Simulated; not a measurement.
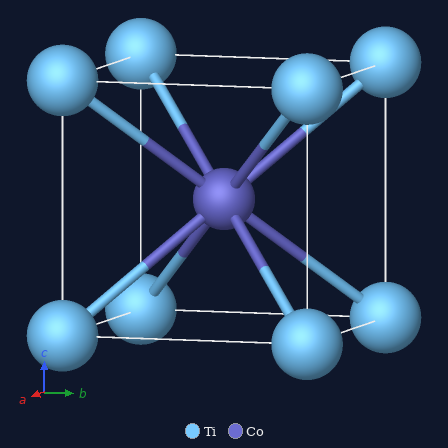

System: TiCo, space group Pm-3m (No. 221) (cell built by us, not taken from a database). The picture shows the conventional cell.

Starting cell:
```xyz
2
Lattice="2.9851 0.0000 0.0000 0.0000 2.9851 0.0000 0.0000 0.0000 2.9851" Properties=species:S:1:pos:R:3 pbc="T T T"
Ti    0.0000    0.0000    0.0000
Co    1.4925    1.4925    1.4925
```

Calculation: third-order Birch-Murnaghan fit to density functional energies at scaled volumes of the given relaxed cell, shape and atoms relaxed at each volume (as far as symmetry leaves them free); energies count from the fitted minimum; plane waves with PAW datasets, Γ-centred k mesh. Level: PBE, collinear spin. The state reached is ferromagnetic.

- wave cutoff: 420 eV
- k mesh: 18×18×18
- occupations: Gaussian
- smearing width: 0.1 eV

Describe the result: the energy above the minimum against volume. The volume takes the values 11.704, 12.103, 12.502, 12.901, 13.300, 13.699, 14.098, 14.630 Å³/atom.

A third-order Birch–Murnaghan fit gives V0 = 13.30 Å³/atom, B0 = 166 GPa and B′ = 4.1. The energy above the minimum is 123.3 meV/atom at volume 11.704 Å³/atom and 58.3 meV/atom at 14.630 Å³/atom; the lowest computed point is at volume 13.300 Å³/atom (0.0 meV/atom), and no other minimum shows. The solid is metallic at every point.

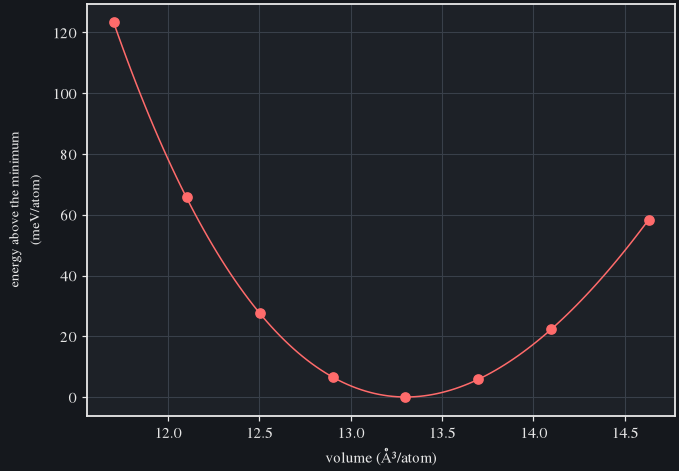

Wall times with 2 atoms in the input, where recorded: PBE single point (7 runs), 20 to 25 s each; PBE cell relaxation, 90 s. They ran on one thread of Intel Xeon at 2.7 GHz. Launch command: `dft run input.yaml --threads 1 --pin off --max-ram 2560MiB --backend cpu --events-out ev --progress --plain --runs-dir out`. This isn't a like-for-like benchmark. The hosts were shared, and the program was a development build.
